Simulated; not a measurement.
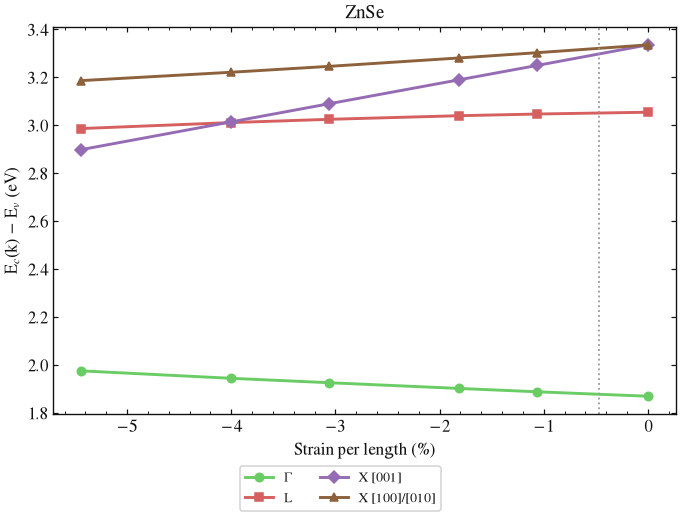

Lowest conduction level at each named k point, counted from the valence-band top at Γ. One run is left out (dotted line).

System: zincblende ZnSe, space group F-43m, 2 atoms in the primitive cell, relaxed with r2SCAN; unstrained, cubic a = 5.665 Å. The cell is strained along z with the other two lengths held; symmetry fixes the atoms. Points keep the names of the unstrained cell; those that the strain makes unlike carry their directions on the cubic axes x, y, z. Computed with an electronic-structure code: r2SCAN, built-in PAW set, no spin polarisation, no spin-orbit coupling, 8×8×8 k mesh, 500 eV cutoff, fixed occupations.

| strain | Γ (eV) | L (eV) | X [001] (eV) | X [100]/[010] (eV) |
| --- | --- | --- | --- | --- |
| −5.44 % | 1.98 | 2.99 | 2.90 | 3.19 |
| −4 % | 1.94 | 3.01 | 3.01 | 3.22 |
| −3.06 % | 1.93 | 3.03 | 3.09 | 3.25 |
| −1.81 % | 1.90 | 3.04 | 3.19 | 3.28 |
| −1.06 % | 1.89 | 3.05 | 3.25 | 3.30 |
| 0 % | 1.87 | 3.05 | 3.34 | 3.34 |

Estimate the values at −0.47 %.

Fits through the other points give 1.88 eV at Γ, 3.05 eV at L, 3.30 eV at X [001] and 3.32 eV at X [100]/[010] (straight lines). The run itself gives 1.88, 3.05, 3.30 and 3.32 eV, within 0.01 eV of the estimates.

How does the strain split the X points of the conduction band?

Unstrained, the X points are equivalent. At −5.44 % the lowest conduction level is 2.90 eV at X [001] and 3.19 eV at X [100]/[010] above the valence top, a splitting of 0.29 eV, or 53 meV for each 1 % of strain on average.

The strain splits the threefold valence top at Γ, and levels count from its highest part. Spin-orbit coupling is left out, which matters for Se. The PAW data sets were made with another functional. LDA, GGA and most meta-GGA functionals understate gaps.

Timing: 7 timed runs behind this (r2SCAN single point; inputs of 2 atoms) took 2.5 to 6.7 s of wall time each (median 3.8 s), on 2 to 4 threads of AMD EPYC 7R13 (Zen 3) or Intel Xeon at 2.5 GHz (Skylake/Cascade Lake), where recorded. Launch command of the longest: `dft run input.yaml --threads 4 --pin off --max-ram 4608MiB --backend cpu --events-out ev --progress --plain --runs-dir out`. Some hosts were shared, so the times are rough. The program was a development build.
